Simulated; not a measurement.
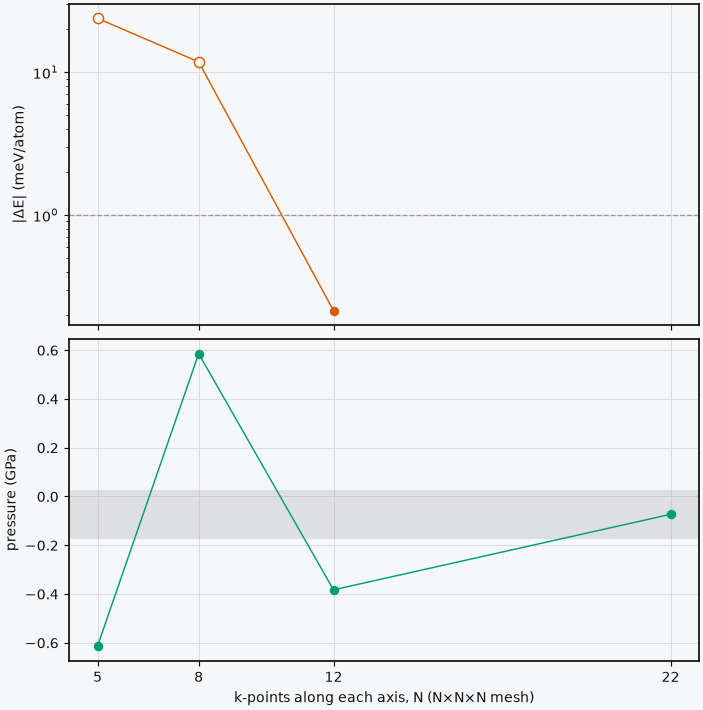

One cell, run at 4 values of the k-point mesh.
- system: W (Fm-3m, 1 atom in the cell)
- method: unnamed code, DFT, PBE, PAW with the program's default frozen-core files, scalar-relativistic; cutoff 420 eV, Fermi–Dirac smearing of 0.05 eV
ΔE is the free energy less its value at the densest setting, 22×22×22.
Dashed lines or grey bands mark the tolerance: 1 meV/atom and 0.1 GPa.
On logarithmic panels, open markers lie below the reference value and filled ones above.

From which setting is the free energy converged to 1 meV/atom?

The free energy is within 1 meV/atom of the densest setting's value from 12×12×12 on. That rests on a single mesh and may be a chance crossing. It is off by 24 meV/atom at 5×5×5 and 12 meV/atom at 8×8×8.

How does the pressure behave (tolerance 0.1 GPa)?

The pressure at the last setting but one, 12×12×12, is still more than 0.1 GPa from the densest setting's value, so the scan doesn't show it converged. It is −0.61 GPa at 5×5×5, 0.58 GPa at 8×8×8, −0.38 GPa at 12×12×12 and −0.07 GPa at 22×22×22.

Run times: 4 timed runs behind this took 1.6 to 4.4 s of wall time each, on one thread (processor not recorded). The program was a development build.
